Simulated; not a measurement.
# Geometry relaxation, with input and output: I

- system: I (Im-3m, 1 atom in the cell)
- method: DFT, PBEsol, PAW with the program's default frozen-core files, scalar-relativistic, no spin polarisation

The structure was built on a prototype by a generator; it need not be a known phase. Its volume is 0.51 times that of the source entry. It belongs to a series of runs on one base structure; here: bcc relaxed under pressure, PAW files.

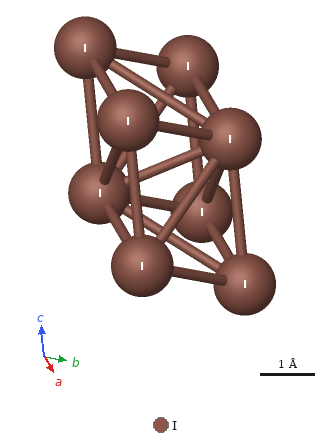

The starting structure (ball-and-stick view of the cell of the calculation, seen at an oblique angle). An atom can appear more than once, as a periodic image. Near neighbours in the periodic cell (some may lie outside the picture): I has 14 I at 2.77 to 3.20 Å.

The input:
```yaml
crystal:
  lattice:
    - [-1.599418813, 1.599418813, 1.599418813]
    - [1.599418813, -1.599418813, 1.599418813]
    - [1.599418813, 1.599418813, -1.599418813]
  atoms:
    - { symbol: I, position: [0.0, 0.0, 0.0] }
kpoints:
  mp_grid: { grid: [17, 17, 17] }
scf:
  occupations: { method: fermi_dirac, width: 0.1 }
hamiltonian:
  xc: pbesol
  pseudopotentials: { kind: paw }
output:
  forces: true
  stress: true
  eigenvalues: true
  write_density: true
  write_potential: true
  elf: true
  volumetric_format: npy
relax:
  f_tol: 0.005
  max_steps: 40
  cell: { p_target: 120.0, stress_tol: 0.06 }
```

Hardware: 1 thread of Arm Neoverse V2, 112 GiB of memory available, shared host.

Command:
```bash
dft run input.yaml --threads 1 --pin off --max-ram 3584MiB --backend cpu --events-out ev --progress --plain --runs-dir out
```

Output:
```
Engine: dft, aarch64-unknown-linux-gnu
Pseudopotentials: kind: paw
Pseudopotential: I, paw, valence charge 17, recommended cutoff 420 eV (normal), I.paw
Functional definition: PBEsol
  exchange = pbesol_x
  correlation = pbesol_c
Crystal: 1 atoms, lattice volume = 16.366 Å³
Basis set: ecut = 420 eV, 321 PW (Γ), exchange–correlation on 40×40×40 points (8 copies of the dense FFT grid, shifted against one another)
Bands: 13, of which v1, the nominal top of the filled ones, is band 9 counted from 1 (8 counted from 0)
Symmetry: 48 space group operations
Space group: Im-3m (ITA 229), of the structure as read, at distance tolerance 2.5e-5 Å
k-points: 165 of 4913
Non-local potential: I, projectors of the file, l = 0: 2, l = 1: 2, l = 2: 2, l = 3: 2
PAW form: soft (Blöchl's): semilocal exchange-correlation on the pseudo side does not see the compensation charge
PAW frozen core: I, regenerated for the run's functional, and the local potential with it (the file was generated under x = pbe(κ = 0.804, μ = 0.2195149727645171), c = pbe(β = 0.06672455060314922))
PAW one-centre angular grid: I, 590 points (default); XC on 64 Gauss nodes
Initial density: superposition of atomic densities (neutral atoms: chi_scale 0, normalization atom), corrected by the library's trained network
Initial wavefunctions: pseudopotential atomic-orbital guess
Functional: x = pbesol(κ = 0.804, μ = 0.12345679012345678), c = pbesol(β = 0.046)
SCF iter   1: F=—  HF=-7428.632251 eV  |F-HF|=—  |Δ(HF+E_count)|=         —  Δρ=8.39e-3  dr2=3.18e-3  ethr=1.77e-3  ⟨swp⟩=5.4  Hψ=12965  notcnv=0
preconditioner: auto → none  [metal: Δε(μ)=0.046 eV  Ē_g=17.679 eV  σ=0.100 eV  W_gap=0.11  n_scr=0 (ndim 8)  ℏωp=24.3 eV  f_vac=0.000  D(μ)=0.52/eV (n_scr^D=0)]
SCF iter   2: F=—  HF=-7428.631371 eV  |F-HF|=—  |Δ(HF+E_count)|=   8.80e-4  Δρ=4.04e-3  dr2=7.39e-4  ethr=1.87e-5  ⟨swp⟩=1.4  Hψ=3547  notcnv=0
SCF iter   3: F=—  HF=-7428.631282 eV  |F-HF|=—  |Δ(HF+E_count)|=   8.88e-5  Δρ=5.11e-4  dr2=3.12e-5  ethr=4.35e-6  ⟨swp⟩=2.7  Hψ=3726  notcnv=0
SCF iter   4: F=—  HF=-7428.631260 eV  |F-HF|=—  |Δ(HF+E_count)|=   2.21e-5  Δρ=2.74e-4  dr2=8.15e-6  ethr=1.84e-7  ⟨swp⟩=2.9  Hψ=3768  notcnv=0
SCF iter   5: F=—  HF=-7428.631254 eV  |F-HF|=—  |Δ(HF+E_count)|=   5.84e-6  Δρ=7.28e-5  dr2=6.58e-7  ethr=4.79e-8  ⟨swp⟩=2.0  Hψ=3545  notcnv=0
SCF iter   6: F=-7428.631253 eV  HF=-7428.631253 eV  |F-HF|=1.17e-7  |Δ(HF+E_count)|=   6.20e-7  Δρ=2.31e-5  dr2=6.37e-8  ethr=5.88e-10  ⟨swp⟩=8.6  Hψ=14613  notcnv=0
SCF 1 converged in 6 iterations: F = -7428.631253 eV  dr2 = 6.37e-8
  greatest PAW one-centre occupation: 1.000 electrons in one spin orbital (limit 2), on the I atom at site 0 (counted from 0), in its partial waves of l = 2
relax step   1: F+E_penalty+E_count = -7428.63125324 eV  Δ(F+E_penalty+E_count) = +0.000e0 eV  max|allowed force component| = 0.000e0 eV/Å  Δτ_max = 0.0000 Å  P = +123.685 GPa  Ω = 16.366 Å³  (6 SCF iters, dr2 threshold 1.00e-7 eV, accepted)
Crystal: 1 atoms, lattice volume = 17.193 Å³
Initial density: handed on by an earlier stage of this run
Initial wavefunctions: those handed on with the density
iter 1 solved again at ethr=2.92e-7 eV; its pass at ethr=3.10e-3 eV (dr2=4.97e-5 eV) is discarded
SCF iter   1: F=—  HF=-7429.214434 eV  |F-HF|=—  |Δ(HF+E_count)|=         —  Δρ=8.04e-4  dr2=5.68e-5  ethr=2.92e-7  ⟨swp⟩=2.1  Hψ=19121  notcnv=0
preconditioner: auto → none  [metal: Δε(μ)=0.027 eV  Ē_g=17.308 eV  σ=0.100 eV  W_gap=0.07  n_scr=0 (ndim 8)  ℏωp=23.7 eV  f_vac=0.000  D(μ)=0.60/eV (n_scr^D=0)]
SCF iter   2: F=—  HF=-7429.214403 eV  |F-HF|=—  |Δ(HF+E_count)|=   3.12e-5  Δρ=4.04e-4  dr2=1.34e-5  ethr=2.92e-7  ⟨swp⟩=3.0  Hψ=3519  notcnv=0
SCF iter   3: F=—  HF=-7429.214406 eV  |F-HF|=—  |Δ(HF+E_count)|=   3.41e-6  Δρ=4.44e-5  dr2=1.56e-7  ethr=7.89e-8  ⟨swp⟩=2.0  Hψ=3431  notcnv=0
SCF iter   4: F=-7429.214407 eV  HF=-7429.214407 eV  |F-HF|=2.75e-8  |Δ(HF+E_count)|=   4.40e-7  Δρ=1.09e-5  dr2=1.94e-8  ethr=5.88e-10  ⟨swp⟩=8.6  Hψ=13704  notcnv=0
SCF 2 converged in 4 iterations: F = -7429.214407 eV  dr2 = 1.94e-8
relax step   2: F+E_penalty+E_count = -7429.21440680 eV  Δ(F+E_penalty+E_count) = -5.832e-1 eV  max|allowed force component| = 0.000e0 eV/Å  Δτ_max = 0.0000 Å  P = +103.215 GPa  Ω = 17.193 Å³  energy of the carried Pulay correction = -3.501e-4 eV  (4 SCF iters, dr2 threshold 1.00e-7 eV, rejected (line search))
Crystal: 1 atoms, lattice volume = 16.509 Å³
iter 1 solved again at ethr=1.89e-7 eV; its pass at ethr=3.10e-3 eV (dr2=3.22e-5 eV) is discarded
SCF iter   1: F=—  HF=-7428.739802 eV  |F-HF|=—  |Δ(HF+E_count)|=         —  Δρ=6.56e-4  dr2=3.57e-5  ethr=1.89e-7  ⟨swp⟩=2.0  Hψ=19003  notcnv=0
preconditioner: auto → none  [metal: Δε(μ)=0.048 eV  Ē_g=17.615 eV  σ=0.100 eV  W_gap=0.12  n_scr=0 (ndim 8)  ℏωp=24.2 eV  f_vac=0.000  D(μ)=0.53/eV (n_scr^D=0)]
SCF iter   2: F=—  HF=-7428.739781 eV  |F-HF|=—  |Δ(HF+E_count)|=   2.06e-5  Δρ=3.29e-4  dr2=8.40e-6  ethr=1.89e-7  ⟨swp⟩=3.0  Hψ=3520  notcnv=0
SCF iter   3: F=—  HF=-7428.739783 eV  |F-HF|=—  |Δ(HF+E_count)|=   2.15e-6  Δρ=3.62e-5  dr2=9.40e-8  ethr=4.94e-8  ⟨swp⟩=2.0  Hψ=3452  notcnv=0
SCF iter   4: F=—  HF=-7428.739783 eV  |F-HF|=—  |Δ(HF+E_count)|=   5.64e-8  Δρ=8.49e-6  dr2=1.09e-8  ethr=5.53e-10  ⟨swp⟩=2.0  Hψ=3523  notcnv=0
SCF iter   5: F=-7428.739783 eV  HF=-7428.739783 eV  |F-HF|=1.82e-12  |Δ(HF+E_count)|=   9.17e-9  Δρ=4.23e-7  dr2=1.14e-11  ethr=1.00e-12  ⟨swp⟩=5.0  Hψ=10524  notcnv=0
SCF 3 converged in 5 iterations: F = -7428.739783 eV  dr2 = 1.14e-11
relax step   3: F+E_penalty+E_count = -7428.73978331 eV  Δ(F+E_penalty+E_count) = -1.085e-1 eV  max|allowed force component| = 0.000e0 eV/Å  Δτ_max = 0.0000 Å  P = +119.817 GPa  Ω = 16.509 Å³  energy of the carried Pulay correction = -6.259e-5 eV  (5 SCF iters, accepted)
Crystal: 1 atoms, lattice volume = 16.502 Å³
iter 1 solved again at ethr=8.52e-11 eV; its pass at ethr=3.10e-3 eV (dr2=1.45e-8 eV) is discarded
SCF iter   1: F=—  HF=-7428.734681 eV  |F-HF|=—  |Δ(HF+E_count)|=         —  Δρ=7.04e-6  dr2=3.99e-9  ethr=8.52e-11  ⟨swp⟩=3.2  Hψ=17191  notcnv=0
preconditioner: auto → none  [metal: Δε(μ)=0.047 eV  Ē_g=17.615 eV  σ=0.100 eV  W_gap=0.12  n_scr=0 (ndim 8)  ℏωp=24.2 eV  f_vac=0.000  D(μ)=0.53/eV (n_scr^D=0)]
SCF iter   2: F=-7428.734681 eV  HF=-7428.734681 eV  |F-HF|=1.91e-10  |Δ(HF+E_count)|=   2.50e-7  Δρ=3.55e-6  dr2=9.62e-10  ethr=2.34e-11  ⟨swp⟩=6.2  Hψ=9337  notcnv=0
SCF 4 converged in 2 iterations: F = -7428.734681 eV  dr2 = 9.62e-10
relax step   4: F+E_penalty+E_count = -7428.73468076 eV  Δ(F+E_penalty+E_count) = +5.103e-3 eV  max|allowed force component| = 0.000e0 eV/Å  Δτ_max = 0.0000 Å  P = +119.999 GPa  Ω = 16.502 Å³  energy of the carried Pulay correction = -5.963e-5 eV  (2 SCF iters, dr2 threshold 8.38e-8 eV, accepted)
Initial wavefunctions: pseudopotential atomic-orbital guess (no wavefunctions were taken with the density)
iter 1 solved again at ethr=1.21e-7 eV; its pass at ethr=3.10e-3 eV (dr2=2.06e-5 eV) is discarded
SCF iter   1: F=—  HF=-7428.734744 eV  |F-HF|=—  |Δ(HF+E_count)|=         —  Δρ=1.10e-5  dr2=4.22e-9  ethr=1.21e-7  ⟨swp⟩=2.5  Hψ=17912  notcnv=0
eigensolver tolerance schedule: the retry pair's looser diagonalisation over-reported the residual by 4866.44 of it (diagonalisation noise at 0.23 of the residual, at the tolerance the schedule requests for it); recorded, not acted on — ethr = c·dr2/N_el stays at c = 1.0e-1
SCF iter   2: F=—  HF=-7428.734744 eV  |F-HF|=—  |Δ(HF+E_count)|=   8.99e-8  Δρ=4.61e-6  dr2=5.80e-10  ethr=2.48e-11  ⟨swp⟩=2.0  Hψ=3575  notcnv=0
SCF iter   3: F=—  HF=-7428.734744 eV  |F-HF|=—  |Δ(HF+E_count)|=   1.26e-9  Δρ=9.40e-7  dr2=1.84e-11  ethr=3.41e-12  ⟨swp⟩=2.0  Hψ=2631  notcnv=0
SCF iter   4: F=-7428.734744 eV  HF=-7428.734744 eV  |F-HF|=2.73e-12  |Δ(HF+E_count)|=  8.55e-11  Δρ=1.13e-7  dr2=7.61e-13  ethr=1.00e-12  ⟨swp⟩=6.0  Hψ=9775  notcnv=0
SCF 5 converged in 4 iterations: F = -7428.734744 eV  dr2 = 7.61e-13
relax step   5: F+E_penalty+E_count = -7428.73474407 eV  Δ(F+E_penalty+E_count) = -6.331e-5 eV  max|allowed force component| = 0.000e0 eV/Å  Δτ_max = 0.0000 Å  P = +119.997 GPa  Ω = 16.502 Å³  stress off target by 3.03e-3 GPa  SCF on the basis re-selected at this cell (its energy is not comparable with the rows above)  (4 SCF iters)
```

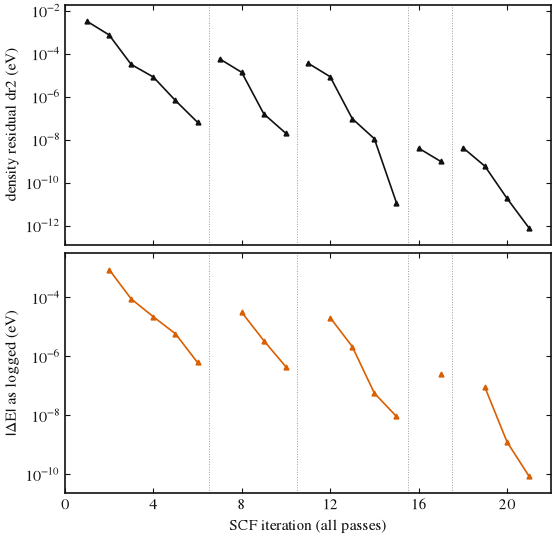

Convergence of the self-consistent field: density residual dr2 and size of the energy change against the SCF iteration. The dotted lines part the SCF passes of the relaxation: geometry steps, rejected trials and re-solves on a re-selected basis. The 5 passes take 2 to 6 iterations each, 21 in all.

```
basis re-selected at this cell: Δ(F+E_penalty+E_count) = -6.331e-5 eV, ΔP = -0.002 GPa vs the last step (what re-selecting the basis moved, of the pressure what is left beyond the Pulay correction that the steps carried, after the strain that the cell walked since its last selection, with what the two solves' SCF thresholds leave and, on support functions, any second-order correction that the steps lacked; it is no measure of the basis error at this ecutwfc). This SCF's stress stands 3.03e-3 GPa from its target on what of the cell is left free (relax.cell.stress_tol is 6.00e-2 GPa) and its largest allowed force component is 0.00e0 eV/Å (relax.f_tol is 5.00e-3 eV/Å): within both
SCF converged after 4 iterations
Free energy (F): -7428.734744 eV
Harris-Foulkes:  -7428.734744 eV  (|F-HF|=2.73e-12)
Internal energy: -7428.716622 eV  (E = F + TS)
E sigma→0 (E₀):  -7428.725683 eV
Entropy (-TS):   -0.018122 eV (-18.122 meV/atom)
Fermi energy:    24.181962 eV
--- Per-component energies (eV) ---
  E_band       = -122.746123
  E_kinetic    = 206.142973
  E_local      = -943.280716  (includes V_loc(G=0)·N_el)
  E_nonlocal   = -89.387680
  E_hartree    = 627.364879
  E_xc         = -134.874218
  E_vxc        = -138.485259  (∫ρ·V_xc dr)
  E_paw        = -4734.406224  (= ΣΔE_a)
  E_vpaw       = -412.465200  (= ΣTr[D̂ρ^β])
  E_aug_tail   = 0.000018  (compensation charges beyond the density's cutoff)
  E_ewald      = -2360.687797
  E_core_change = 0.412142  (= ΣΔE_core)
  E_smearing   = -0.018122  (= −TS)
  E_closure    = 0.000000  (closes the sum)
  Σ components = -7428.734744   (vs F -7428.734744, Δ=0.00e0)
--- Forces (eV/Å), atoms counted from 1 ---
  atom   1  I     -0.00000000     0.00000000     0.00000000
  max |Σ_I F_I| component: 1.97e-31 eV/Å
--- Stress (GPa, compression-positive) ---
      119.996968       0.000000      -0.000000
       -0.000000     119.996968      -0.000000
        0.000000       0.000000     119.996968
  P = ⅓ Tr σ = 119.9970 GPa (1199.970 kbar)
--- Band table (eV; the first three rows and the last of 165) ---
  k-point 0: bands = ["-23.1755", "-23.1755", "-23.1755", "-23.0564", "-23.0564", "2.2895", "28.0954", "28.0954", "28.0954", "34.1040", "34.1040", "34.1040", "34.6637"]
  k-point 1: bands = ["-23.1766", "-23.1731", "-23.1690", "-23.0578", "-23.0567", "2.3939", "27.2537", "27.6852", "27.9849", "32.9812", "33.1683", "33.9346", "35.1857"]
  k-point 2: bands = ["-23.1797", "-23.1667", "-23.1506", "-23.0615", "-23.0576", "2.7070", "25.2377", "26.7390", "27.6599", "31.9273", "32.1455", "33.7459", "36.0755"]
  k-point 164: bands = ["-23.1710", "-23.1699", "-23.0017", "-23.0017", "-23.0014", "13.5738", "16.9570", "16.9570", "16.9907", "23.4894", "23.8016", "39.5925", "43.8318"]
--- Relaxed structure (4 steps of the walk, 3 accepted, 1 SCFs on fresh bases) ---
  F+E_penalty+E_count = -7428.73474407 eV   max|allowed force component| = 0.000e0 eV/Å   (the final SCF, on the basis selected at the relaxed cell)
  cell:  # Å, volume = 16.5022 Å³
    - [-1.6038398934204856, 1.6038398934204856, 1.6038398934204856]
    - [1.6038398934204856, -1.6038398934204856, 1.6038398934204856]
    - [1.6038398934204856, 1.6038398934204856, -1.6038398934204856]
  atoms:
    - { symbol: I, position: [0.0, 0.0, 0.0] }
```

File rho_z.tsv:
```
# z_ang	rho[e/angstrom^3]
# format = dft-planar-average/11
# lattice	-1.603839893	1.603839893	1.603839893
# lattice	1.603839893	-1.603839893	1.603839893
# lattice	1.603839893	1.603839893	-1.603839893
# sites	1
# site	53	0.000000000	0.000000000	0.000000000
0.000000	2.254256e0
0.138897	2.150743e0
0.277793	1.864018e0
0.416690	1.463856e0
0.555586	1.053301e0
0.694483	7.323993e-1
0.833380	5.426698e-1
0.972276	4.474680e-1
1.111173	3.913606e-1
1.250069	3.563484e-1
1.388966	3.446754e-1
1.527863	3.563484e-1
1.666759	3.913606e-1
1.805656	4.474680e-1
1.944553	5.426698e-1
2.083449	7.323993e-1
2.222346	1.053301e0
2.361242	1.463856e0
2.500139	1.864018e0
2.639036	2.150743e0
```

Trajectory as extended XYZ (Å, eV, eV/Å), 5 frames, from step=1 to step=5:
```
1
Lattice="-1.5994 1.5994 1.5994 1.5994 -1.5994 1.5994 1.5994 1.5994 -1.5994" Properties=species:S:1:pos:R:3:forces:R:3 step=1 energy=-7428.63125 pressure_GPa=123.68
I     0.0000    0.0000    0.0000    0.0000   0.0000   0.0000
1
Lattice="-1.6259 1.6259 1.6259 1.6259 -1.6259 1.6259 1.6259 1.6259 -1.6259" Properties=species:S:1:pos:R:3:forces:R:3 step=2 energy=-7429.21441 pressure_GPa=103.22 accepted=F
I     0.0000    0.0000    0.0000    0.0000   0.0000   0.0000
1
Lattice="-1.6041 1.6041 1.6041 1.6041 -1.6041 1.6041 1.6041 1.6041 -1.6041" Properties=species:S:1:pos:R:3:forces:R:3 step=3 energy=-7428.73978 pressure_GPa=119.82
I     0.0000    0.0000    0.0000    0.0000   0.0000   0.0000
1
Lattice="-1.6038 1.6038 1.6038 1.6038 -1.6038 1.6038 1.6038 1.6038 -1.6038" Properties=species:S:1:pos:R:3:forces:R:3 step=4 energy=-7428.73468 pressure_GPa=120.00
I     0.0000    0.0000    0.0000    0.0000   0.0000   0.0000
1
Lattice="-1.6038 1.6038 1.6038 1.6038 -1.6038 1.6038 1.6038 1.6038 -1.6038" Properties=species:S:1:pos:R:3:forces:R:3 step=5 energy=-7428.73474 pressure_GPa=120.00
I     0.0000    0.0000    0.0000    0.0000   0.0000   0.0000
```

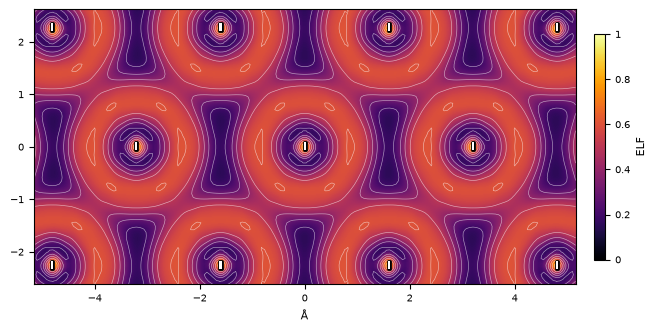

ELF on the (011) plane of the conventional cell. The section cuts through I sites. I–I (2.78 Å): the ELF peaks at about 0.60 between the atoms. I–I (3.21 Å): the ELF peaks at about 0.60 between the atoms. In a PAW calculation such maps are meaningful between the atoms, not at the nuclei.

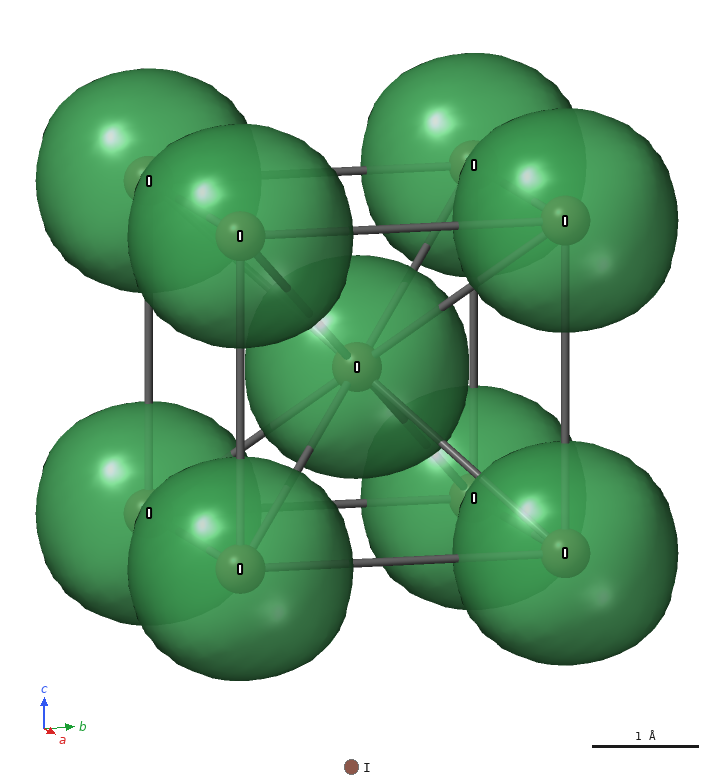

Isosurface of the valence charge density (pseudo) at 0.6 e/Å³ (green), seen slightly off an axis. Sticks mark near contacts. The outline is the cell set on symmetry axes. At this value the density breaks into separate islands; it holds about 75 % of the electrons treated as valence. It is pinched off along the I–I (2.78 Å) and I–I (3.21 Å) contacts. On the grid the lowest density along these lines, outside the cores, is 0.46 e/Å³ (I–I, 2.78 Å) and 0.23 e/Å³ (I–I, 3.21 Å).

Key numbers:

```csv
quantity,value
outcome,converged
space group (tolerance 0.01 Å),Im-3m (229)
electrons treated,17
free energy,−7428.7347 eV
Fermi energy,24.182 eV
pressure,120.00 GPa
final volume,16.50 Å³
largest force (length of the vector) at the end,under 0.001 eV/Å
final cell,"a = 2.778 Å, b = 2.778 Å, c = 2.778 Å, α = 109.47°, β = 109.47°, γ = 109.47°"
wall time,10 s
peak memory,0.31 GiB
```

Notes:

The cell holds an odd number of electrons but the run has no spin polarisation. The cell was relaxed to the target pressure of the input; what is minimised is then the enthalpy E + pV.
